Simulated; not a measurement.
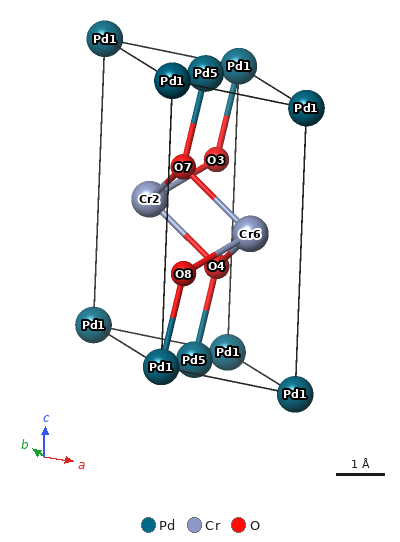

**Figure 1.** The structure (ball-and-stick view of the reduced cell, seen slightly off an axis; atoms are numbered from 1 in the order of the input). An atom can appear more than once, as a periodic image.

## Single-point calculation of CrPdO2 (part 1 of 2)

System: CrPdO2 (R-3m, 8 atoms in the cell).
Method: DFT PBE+U, scalar-relativistic, plane waves, PAW, Ueff = 3.7 eV on Cr d, spin-polarised.

The structure was built on a prototype by a generator; it need not be a known phase. It belongs to a series of runs on one base structure; here: coarse mesh, to find the state of the open shells. Figures and captions count atoms from 1; the log counts them from 0 in places.

**Input file**
```yaml
crystal:
  lattice:
    - [1.4990616761, 0.8654836622, 6.0379595196]
    - [-1.4990616761, 0.8654836622, 6.0379595196]
    - [0.0, -3.461934649, 12.0759190392]
  atoms:
    - { symbol: Pd, position: [0.0, 0.0, 0.0], spin: 2.0 }
    - { symbol: Cr, position: [0.5, 0.5, 0.25], spin: 4.0 }
    - { symbol: O, position: [0.1113206501, 0.1113206501, 0.0556603251] }
    - { symbol: O, position: [0.8886793499, 0.8886793499, 0.444339675] }
    - { symbol: Pd, position: [0.0, 0.0, 0.5], spin: -2.0 }
    - { symbol: Cr, position: [0.5, 0.5, 0.75], spin: -4.0 }
    - { symbol: O, position: [0.1113206501, 0.1113206501, 0.555660325] }
    - { symbol: O, position: [0.8886793499, 0.8886793499, 0.944339675] }
basis:
  ecutwfc: 420
  ecutrho_ratio: 4
kpoints:
  mp_grid: { grid: [5, 5, 3] }
hamiltonian:
  xc: pbe
  hubbard: { sites: [{ species: Cr, l: d, u_eff: 3.7 }] }
scf:
  occupations: { method: gaussian, width: 0.05 }
output:
  forces: true
  stress: true
  eigenvalues: true
  populations: true
  hubbard: { sites: [{ species: Cr, l: d }] }
  write_density: true
  write_potential: true
  elf: true
  volumetric_format: npy
magnetization:
  spin_polarized: true
```

Launch command:
```bash
dft run input.yaml --threads 2 --pin off --max-ram 2662MiB --backend cpu --events-out ev --progress --plain --runs-dir out
```

**Log**
```
basis.fft_grid_basis auto: the FFT boxes are laid along the combinations [[1, -1, 0], [0, 1, 0], [-1, -1, 1]] of the cell's own vectors, 2.998, 6.281 and 5.193 Å long. The dense box has 24×45×36 points. Along the cell's own vectors, as sized, it would have 45×45×90, 4.69 times as many. Of the 2 symmetry operations that the crystal satisfies within crystal.symmetry.tolerance (time reversal apart; of a slab, those that keep its plane) the dense box along the cell's own vectors carries 2, and the one as laid loses 1 of those. basis.fft_grid_basis: typed keeps the cell's own vectors: state it where this run's energies or levels are differenced outside the engine with another run's, or held beside a run that keeps those vectors. Those combinations have planes normal to reciprocal vector 3, as the cell's own vectors have. Each planar average written beside output.write_density, output.write_potential has a row for each plane of the box: 36. The volumetric files lie along those combinations, not along the cell's own vectors: a cube or XSF file states them, and fields.json those of NumPy files.
Pd: projections on atomic orbitals take those of the free atom [Ar 3d10] 4s2 4p6 4d10, of charge +0.00 (hamiltonian.pseudopotentials.projection_atoms); the dataset's partial waves leave at most 1.0e-5 of an orbital's norm unspanned inside its sphere
Cr: projections on atomic orbitals take those of the free atom [Ne] 3s2 3p6 3d5 4s1, of charge +0.00 (hamiltonian.pseudopotentials.projection_atoms); the dataset's partial waves leave at most 7.0e-7 of an orbital's norm unspanned inside its sphere
O: projections on atomic orbitals take those of the free atom [He] 2s2 2p4, of charge +0.00 (hamiltonian.pseudopotentials.projection_atoms); the dataset's partial waves leave at most 1.9e-8 of an orbital's norm unspanned inside its sphere
Engine: dft, aarch64-unknown-linux-gnu
Pseudopotentials: kind: paw
Pseudopotential: Pd, paw, valence charge 18, recommended cutoff 420 eV (normal), Pd.paw
Pseudopotential: Cr, paw, valence charge 14, recommended cutoff 420 eV (normal), Cr.paw
Pseudopotential: O, paw, valence charge 6, recommended cutoff 420 eV (normal), O.paw
Functional definition: PBE
  parameter kappa = 0.804
  parameter beta = 0.06672455060314922
  exchange = pbe_x(kappa = kappa, mu = beta*pi^2/3)
  correlation = pbe_c(beta = beta)
Crystal: 8 atoms, lattice volume = 94.005 Å³
Basis set: ecut = 420 eV, 1829 PW (Γ), FFT grids on a1−a2, a2, −a1−a2+a3, exchange–correlation on 48×90×72 points (8 copies of the dense FFT grid, shifted against one another)
Bands: 60, of which v1, the nominal top of the filled ones, is band 44 counted from 1 (43 counted from 0)
Symmetry: 2 space group operations
Space group: Cm (ITA 8), of the structure as read, at distance tolerance 4.5e-5 Å
Magnetic group: BNS 8.35 (UNI 42), of the structure as read, at distance tolerance 4.5e-5 Å
k-points: 24 of 75 (time reversal used)
Non-local potential: Pd, projectors of the file, l = 0: 2, l = 1: 2, l = 2: 2, l = 3: 1
Non-local potential: Cr, projectors of the file, l = 0: 3, l = 1: 2, l = 2: 3, l = 3: 1
Non-local potential: O, projectors of the file, l = 0: 2, l = 1: 2, l = 2: 1
PAW form: soft (Blöchl's): semilocal exchange-correlation on the pseudo side does not see the compensation charge
PAW one-centre angular grid: Pd, 590 points (default); XC on 64 Gauss nodes
PAW one-centre angular grid: Cr, 590 points (default); XC on 64 Gauss nodes
PAW one-centre angular grid: O, 110 points (default); XC on 64 Gauss nodes
Initial density: superposition of atomic densities (chi_scale 0.1, normalization cell, long waves kept (reshape's long-wave potential 0.22 eV rms))
Starting moments: Σ|m| = 12 μB on 4 of 8 sites
Starting magnetic order: antiferromagnet; a translation exchanges its spin sublattices: spin-degenerate at every k-point
Initial wavefunctions: pseudopotential atomic-orbital guess
Functional: x = pbe(κ = 0.804, μ = 0.2195149727645171), c = pbe(β = 0.06672455060314922)
WARN: the translation (0, 0, 0.5) carries every atom to within crystal.symmetry.tolerance of an atom of its element with the starting moment reversed, but both spin channels are solved: site 6 translated lies 1.00e-10 (fractional; 1.26e-9 Å) from site 2 (counted from 0 in this solve's list of atoms, which can differ from the deck's where the deck declares a space group, asks for a supercell or sets defects), and one channel is solved only where every such distance is under 5.68e-14 (fractional). A two-channel solve makes about twice the Hamiltonian applications of a one-channel solve. Where the deck types every atom, coordinates typed digit for digit as the partner's plus the translation, between 0 and 1 (0.2553 and 0.7553), lie under that distance; relaxed ones, or ones converted from Cartesian, may not. crystal.symmetry.spin_inversion_symmetry: false solves both channels without this notice (see the input reference for what else it changes)
SCF iter   1: F=—  HF=-22966.739858 eV  |F-HF|=—  |Δ(HF+E_count)|=         —  Δρ=1.07e-1 (↑1.07e-1 ↓1.07e-1)  dr2=7.62e1  dr2_m=1.57e0  M=-0.000 μB ∫|m|=10.965 μB  β_m=0.30  ethr=3.10e-3  ⟨swp⟩=5.4  Hψ=9429  notcnv=0  defer=101
preconditioner: auto → Kerker (q_TF=auto, 2.698 Å⁻¹)  [metal: Δε(μ)=0.033 eV  Ē_g=11.622 eV  σ=0.050 eV  W_gap=0.36  n_scr=34 (ndim 8)  ℏωp=28.7 eV  f_vac=0.000  D(μ)=4.39/eV (n_scr^D=40)]
spin=Collinear: Kerker preconditioning applied to the charge; magnetization (m = ρ↑ − ρ↓) channel mixes plain (no charge-response kernel on spin).
SCF iter   2: F=—  HF=-22964.450911 eV  |F-HF|=—  |Δ(HF+E_count)|=    2.29e0  Δρ=9.33e-2 (↑9.33e-2 ↓9.33e-2)  dr2=3.96e0  dr2_m=5.92e0  M=0.000 μB ∫|m|=7.455 μB  β_m=0.30  ethr=3.10e-3  ⟨swp⟩=2.3  Hψ=5636  notcnv=0  defer=394
SCF iter   3: F=—  HF=-22965.662152 eV  |F-HF|=—  |Δ(HF+E_count)|=    1.21e0  Δρ=6.43e-2 (↑6.43e-2 ↓6.43e-2)  dr2=1.37e0  dr2_m=2.86e0  M=0.000 μB ∫|m|=7.407 μB  β_m=0.30  ethr=3.10e-3  ⟨swp⟩=2.0  Hψ=3760  notcnv=0  defer=406
SCF iter   4: F=—  HF=-22966.475300 eV  |F-HF|=—  |Δ(HF+E_count)|=   8.13e-1  Δρ=3.85e-2 (↑3.85e-2 ↓3.85e-2)  dr2=4.72e-1  dr2_m=1.14e0  M=0.000 μB ∫|m|=7.531 μB  β_m=0.30  ethr=1.56e-3  ⟨swp⟩=3.3  Hψ=5268  notcnv=0  defer=398
SCF iter   5: F=—  HF=-22966.882960 eV  |F-HF|=—  |Δ(HF+E_count)|=   4.08e-1  Δρ=3.55e-2 (↑3.55e-2 ↓3.55e-2)  dr2=5.13e-1  dr2_m=9.60e-1  M=0.000 μB ∫|m|=7.059 μB  β_m=0.30  ethr=5.36e-4  ⟨swp⟩=2.7  Hψ=5310  notcnv=0  defer=412
SCF iter   6: F=—  HF=-22967.122254 eV  |F-HF|=—  |Δ(HF+E_count)|=   2.39e-1  Δρ=2.47e-2 (↑2.47e-2 ↓2.47e-2)  dr2=1.29e-1  dr2_m=5.03e-1  M=0.000 μB ∫|m|=6.961 μB  β_m=0.30  ethr=5.36e-4  ⟨swp⟩=2.5  Hψ=3712  notcnv=0  defer=424
Mixer restart at iter 6: flushing history
spin-set hold released at iteration 6 (site moments contracting): the magnetisation degrees of freedom join the quasi-Newton model from the next iteration; the mixer history was flushed
SCF iter   7: F=—  HF=-22967.282100 eV  |F-HF|=—  |Δ(HF+E_count)|=   1.60e-1  Δρ=1.86e-2 (↑1.86e-2 ↓1.86e-2)  dr2=5.46e-2  dr2_m=2.90e-1  M=0.000 μB ∫|m|=6.848 μB  β_m=0.65  ethr=1.47e-4  ⟨swp⟩=2.2  Hψ=3534  notcnv=0  defer=426
SCF iter   8: F=—  HF=-22967.524743 eV  |F-HF|=—  |Δ(HF+E_count)|=   2.43e-1  Δρ=4.54e-3 (↑4.54e-3 ↓4.54e-3)  dr2=3.41e-2  dr2_m=1.20e-2  M=0.000 μB ∫|m|=6.421 μB  β_m=0.62  ethr=6.20e-5  ⟨swp⟩=3.2  Hψ=5194  notcnv=0  defer=426
SCF iter   9: F=—  HF=-22967.525876 eV  |F-HF|=—  |Δ(HF+E_count)|=   1.13e-3  Δρ=1.63e-3 (↑1.63e-3 ↓1.63e-3)  dr2=3.55e-3  dr2_m=1.79e-3  M=0.000 μB ∫|m|=6.355 μB  β_m=0.81  ethr=3.87e-5  ⟨swp⟩=2.5  Hψ=4690  notcnv=0  defer=400
SCF iter  10: F=—  HF=-22967.527209 eV  |F-HF|=—  |Δ(HF+E_count)|=   1.33e-3  Δρ=2.99e-4 (↑2.99e-4 ↓2.99e-4)  dr2=6.36e-4  dr2_m=3.71e-5  M=0.000 μB ∫|m|=6.303 μB  β_m=0.89  ethr=4.04e-6  ⟨swp⟩=2.2  Hψ=4544  notcnv=0  defer=392
SCF iter  11: F=—  HF=-22967.527099 eV  |F-HF|=—  |Δ(HF+E_count)|=   1.10e-4  Δρ=1.30e-4 (↑1.30e-4 ↓1.30e-4)  dr2=2.49e-4  dr2_m=2.92e-6  M=0.000 μB ∫|m|=6.299 μB  β_m=0.95  ethr=7.22e-7  ⟨swp⟩=2.2  Hψ=3574  notcnv=0  defer=392
SCF iter  12: F=—  HF=-22967.527059 eV  |F-HF|=—  |Δ(HF+E_count)|=   4.02e-5  Δρ=1.19e-4 (↑1.19e-4 ↓1.19e-4)  dr2=6.41e-5  dr2_m=6.70e-7  M=0.000 μB ∫|m|=6.300 μB  β_m=0.87  ethr=2.83e-7  ⟨swp⟩=2.0  Hψ=3168  notcnv=0  defer=392
SCF iter  13: F=—  HF=-22967.527044 eV  |F-HF|=—  |Δ(HF+E_count)|=   1.52e-5  Δρ=4.38e-5 (↑4.38e-5 ↓4.33e-5)  dr2=7.43e-6  dr2_m=6.35e-7  M=0.000 μB ∫|m|=6.301 μB  β_m=0.86  ethr=7.28e-8  ⟨swp⟩=2.1  Hψ=4556  notcnv=0  defer=392
SCF iter  14: F=—  HF=-22967.527043 eV  |F-HF|=—  |Δ(HF+E_count)|=   1.80e-7  Δρ=2.56e-5 (↑2.49e-5 ↓2.56e-5)  dr2=1.03e-6  dr2_m=2.33e-7  M=0.000 μB ∫|m|=6.302 μB  β_m=0.91  ethr=8.44e-9  ⟨swp⟩=2.0  Hψ=3621  notcnv=0  defer=392
SCF iter  15: F=—  HF=-22967.527044 eV  |F-HF|=—  |Δ(HF+E_count)|=   4.73e-8  Δρ=9.51e-6 (↑9.51e-6 ↓8.61e-6)  dr2=2.06e-7  dr2_m=1.76e-8  M=0.000 μB ∫|m|=6.302 μB  β_m=0.89  ethr=1.17e-9  ⟨swp⟩=2.1  Hψ=4100  notcnv=0  defer=392
SCF iter  16: F=—  HF=-22967.527044 eV  |F-HF|=—  |Δ(HF+E_count)|=   5.02e-9  Δρ=6.19e-6 (↑5.88e-6 ↓6.19e-6)  dr2=1.13e-7  dr2_m=7.16e-9  M=0.000 μB ∫|m|=6.302 μB  β_m=0.80  ethr=1.14e-10  ⟨swp⟩=13.8  Hψ=17514  notcnv=0
iter 17 met the thresholds in force, and the SCF goes on: an eigenvalue changes by 0.55 meV, over its tolerance of 0.50 meV (output.eigenvalues, Limitations)
SCF iter  17: F=-22967.527043 eV  HF=-22967.527043 eV  |F-HF|=1.73e-8  |Δ(HF+E_count)|=   8.38e-9  Δρ=2.88e-6 (↑2.88e-6 ↓2.69e-6)  dr2=2.40e-8  dr2_m=1.99e-9  M=0.000 μB ∫|m|=6.302 μB  β_m=0.90  ethr=1.14e-10  ⟨swp⟩=6.3  Hψ=12900  notcnv=0
SCF iter  18: F=-22967.527043 eV  HF=-22967.527043 eV  |F-HF|=1.52e-8  |Δ(HF+E_count)|=  6.58e-10  Δρ=2.23e-6 (↑1.69e-6 ↓2.23e-6)  dr2=1.72e-8  dr2_m=2.79e-10  M=0.000 μB ∫|m|=6.302 μB  ethr=2.73e-11  ⟨swp⟩=4.6  Hψ=13461  notcnv=0
SCF 1 converged in 18 iterations: F = -22967.527043 eV  dr2 = 1.72e-8
  greatest PAW one-centre occupation: 1.000 electrons in one spin orbital (limit 2), on the Cr atom at site 5 (counted from 0), in its partial waves of l = 0
```

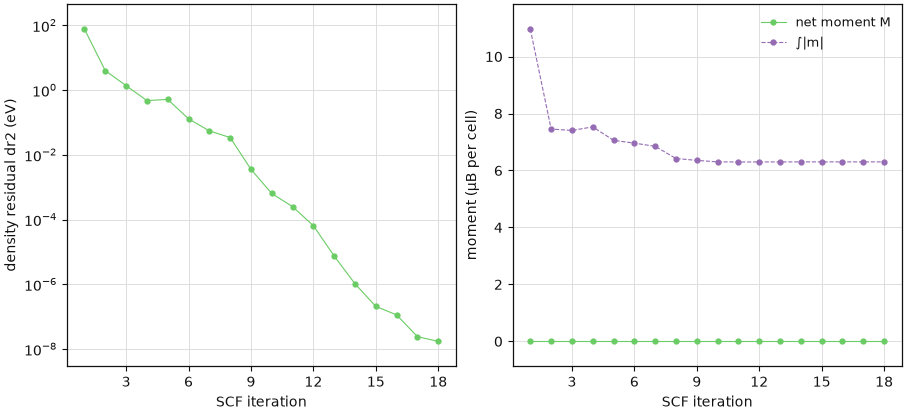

**Figure 2.** Convergence of the self-consistent field: density residual dr2 and magnetic moment against the SCF iteration. The residual falls almost steadily, with no more than small rises. The net moment stays at 0.0 μB per cell.

Cost: the PBE+U single point behind this (8 atoms in its input) took 37 s (wall time) on 2 threads of Arm Neoverse V2, with a peak memory of 0.56 GiB. The host was shared, and the program was a development build.
